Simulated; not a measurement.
System: BeS, space group F-43m (No. 216) (cell built by us, not taken from a database).

Structure:
```xyz
2
Lattice="0.0000 2.4381 2.4381 2.4381 0.0000 2.4381 2.4381 2.4381 0.0000" Properties=species:S:1:pos:R:3 pbc="T T T"
Be    0.0000    0.0000    0.0000
S     3.6571    3.6571    3.6571
```

How it was computed, with an electronic-structure code: harmonic phonon frequencies at the irreducible points of a q mesh with atoms at rest in the given cell, q in fractions of the reciprocal cell vectors, no long-range term at q = 0, imaginary frequencies are negative, the first points where there are many; plane waves with PAW datasets. Level: PBE, no spin polarisation.

```tsv
setting	value
wave cutoff	420 eV
k mesh	8×8×8
occupations	fixed
pressure	0 GPa
phonon method	linear response
q mesh	4×4×4
```

What does the calculation give for the phonon frequencies at several wave vectors (in fractions of the reciprocal vectors of the given cell)?

No frequency is imaginary, so the structure is stable to these displacements at the wave vectors computed. The highest mode among the wave vectors computed lies at 653.6 cm⁻¹, at (0 0.25 0.25) (at the zone centre itself the field of polar modes is left out).

```
               at  frequency (cm⁻¹)
          (0 0 0)               0.0
          (0 0 0)               0.0
          (0 0 0)               0.0
          (0 0 0)             557.8
          (0 0 0)             557.8
          (0 0 0)             557.8
       (0 0 0.25)             125.1
       (0 0 0.25)             125.1
       (0 0 0.25)             252.4
       (0 0 0.25)             543.7
       (0 0 0.25)             543.7
       (0 0 0.25)             634.7
       (0 0 -0.5)             165.6
       (0 0 -0.5)             165.6
       (0 0 -0.5)             367.5
       (0 0 -0.5)             536.9
       (0 0 -0.5)             536.9
       (0 0 -0.5)             603.7
    (0 0.25 0.25)             173.3
    (0 0.25 0.25)             173.3
    (0 0.25 0.25)             255.7
    (0 0.25 0.25)             524.3
    (0 0.25 0.25)             524.3
    (0 0.25 0.25)             653.6
    (0 0.25 -0.5)             208.3
    (0 0.25 -0.5)             259.4
    (0 0.25 -0.5)             336.4
    (0 0.25 -0.5)             514.3
    (0 0.25 -0.5)             520.7
    (0 0.25 -0.5)             603.8
   (0 0.25 -0.25)             182.6
   (0 0.25 -0.25)             254.2
   (0 0.25 -0.25)             309.3
   (0 0.25 -0.25)             527.2
   (0 0.25 -0.25)             533.0
   (0 0.25 -0.25)             591.0
    (0 -0.5 -0.5)             234.3
    (0 -0.5 -0.5)             234.3
    (0 -0.5 -0.5)             368.1
    (0 -0.5 -0.5)             499.3
    (0 -0.5 -0.5)             499.3
    (0 -0.5 -0.5)             650.2
(0.25 -0.5 -0.25)             272.5
(0.25 -0.5 -0.25)             282.2
(0.25 -0.5 -0.25)             327.6
(0.25 -0.5 -0.25)             507.4
(0.25 -0.5 -0.25)             530.6
(0.25 -0.5 -0.25)             567.6
```

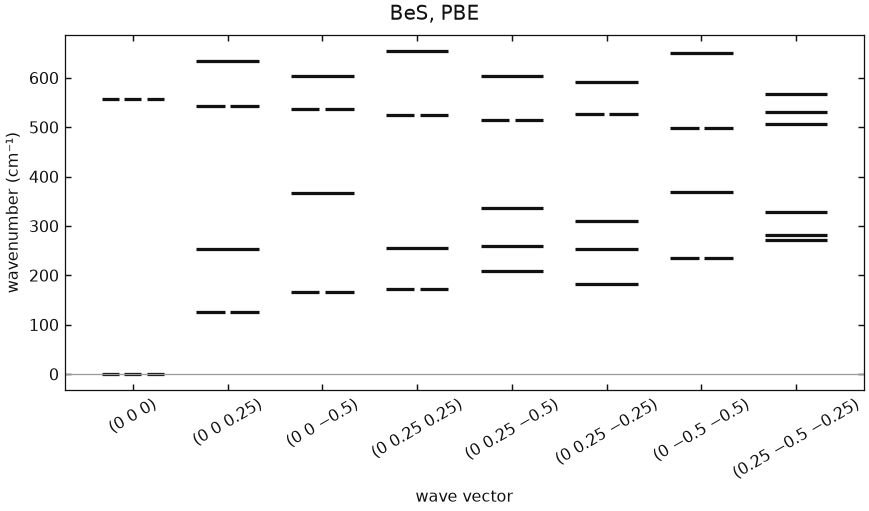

Imaginary frequencies are drawn as negative.

Run time: the PBE phonon run behind this needed 44 s of wall time on one thread of Intel Xeon 6975P-C (Granite Rapids), with a peak memory of 0.65 GiB. The command was `dft run input.yaml --threads 1 --pin off --max-ram 2048MiB --backend cpu --events-out ev --progress --plain --runs-dir out`. The host was shared, and the program was a development build.
